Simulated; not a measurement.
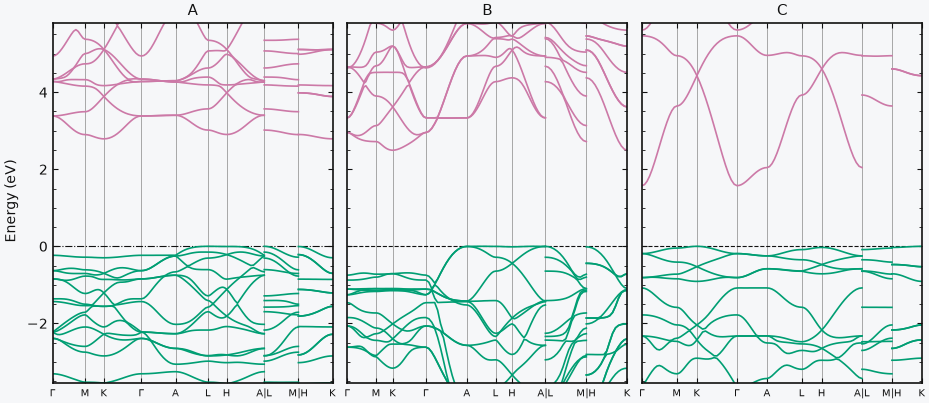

Band structures of three compounds with space group P6mm and 7 atoms in the cell that differ in one element, each in its own cell. Zero is the valence-band top, or the Fermi level for a metal. Method: DFT PBE, scalar-relativistic, plane waves, PAW, no spin polarisation.

**Which panel is which compound? They are V2O5, As2O5 and Nb2O5.**

A is V2O5; B is Nb2O5; C is As2O5. Gaps along the path: V2O5 2.79 eV (indirect), at 20.9 Å³ per atom; As2O5 1.57 eV (indirect), at 19.6 Å³ per atom; Nb2O5 2.49 eV (indirect), at 21.4 Å³ per atom.

V2O5, As2O5 and Nb2O5: the structure is an invented one, so it need not be a known or stable phase.

Run times: 3 timed runs behind this (PBE single point) needed 2.1 to 2.7 min of wall time each, on one thread of Arm Neoverse V1 or Intel Xeon Platinum 8488C (Sapphire Rapids). Shared hosts; development build.
